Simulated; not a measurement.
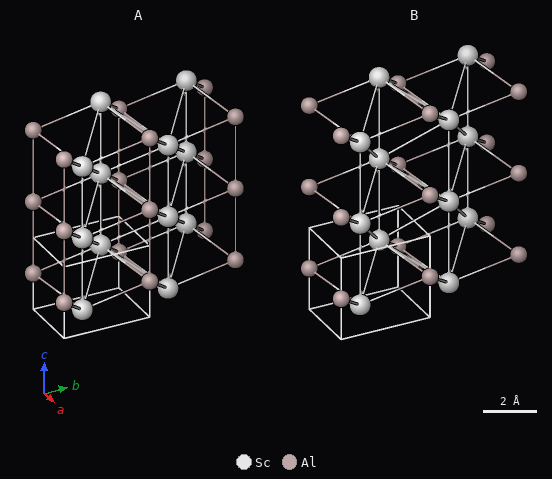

Two geometries of crystalline Sc$_{2}$Al (a generated structure, set up in P-3m1) (coarse preliminary run), drawn at one scale. One is the start of a relaxation, the other its converged end. The picture is a ball-and-stick view of the cell of the calculation, repeated 1 × 2 × 3 with one cell outlined, seen slightly off an axis.

The calculation used DFT PBE, scalar-relativistic, plane waves, PAW. Settings: plane-wave cutoff 420 eV; k-point mesh 6 × 6 × 6; occupations gaussian; smearing width 0.1 eV; no spin polarisation; cell and atoms relaxed; force threshold 0.04 eV/Å; at most 70 steps.

Which of the two is the end point?

Answer. Structure B is the relaxed one. The largest moves relative to the cell, 0.14 Å, are those of Sc atoms. Al stays in place. Cell: a = b 4.627 → 4.794 Å (+3.6 %), c 2.833 → 3.223 Å (+13.8 %). Volume +22.1 %. Among the contacts that change: Al–Al 2.833 → 3.223 Å, Sc–Sc 2.833 → 3.223 Å, Sc–Sc 2.833 → 3.081 Å, Al–Sc 2.833 → 2.922 Å. The space group stays P-3m1 (No. 164). The energy falls by 199 meV per atom in 4 accepted moves (5 points after the start). The largest force component goes from 0.15 to 0.026 eV/Å. The pressure goes from 15.71 to 0.11 GPa. The SCF was repeated once at an unchanged geometry on a basis and grid sized afresh for the cell, which shifted the energy by 2.1 meV per atom at most. The run took 4 s on 1 thread of AMD EPYC 9R45 96-Core Processor (Zen 5) (shared host), peak memory 0.42 GiB.

Limits of the set-up: the k-point mesh may be coarse for a cell with partly filled bands.
